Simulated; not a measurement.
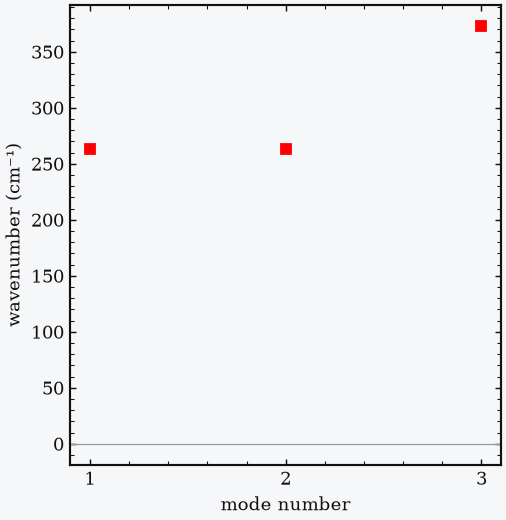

Plotted: zone-centre optical phonon frequencies (the three acoustic modes are left out).

Computed with an electronic-structure code: harmonic phonon frequencies at the zone centre with atoms at rest in the given cell, without the long-range term of polar modes, the three translations left out, imaginary frequencies are negative; plane waves with PAW datasets, Γ-centred k mesh. Level: PBE, no spin polarisation.

> For which of these solids was it computed?
A. P, R-3m (No. 166), 16.1 Å³/atom
B. AlH₃, P2_13 (No. 198), 9.1 Å³/atom
C. Si, P6_3/mmc (No. 194), 20.4 Å³/atom

A, P: modes from 263.2 to 372.9 cm⁻¹. The others give: AlH₃, modes from 164.9 to 1858.8 cm⁻¹; Si, modes from 57.2 to 501.6 cm⁻¹.

For P, limits of the calculation: metal sensitive to the k mesh.

For Si, limits of the calculation: a crossing between the sampled k points may be missed.

Time and hardware: 3 timed runs behind this (PBE phonon) took 90 s to 19 min of wall time each, on one thread of Arm Neoverse V1 or Arm Neoverse V2. The hosts were shared, so the times are rough. The program was a development build.
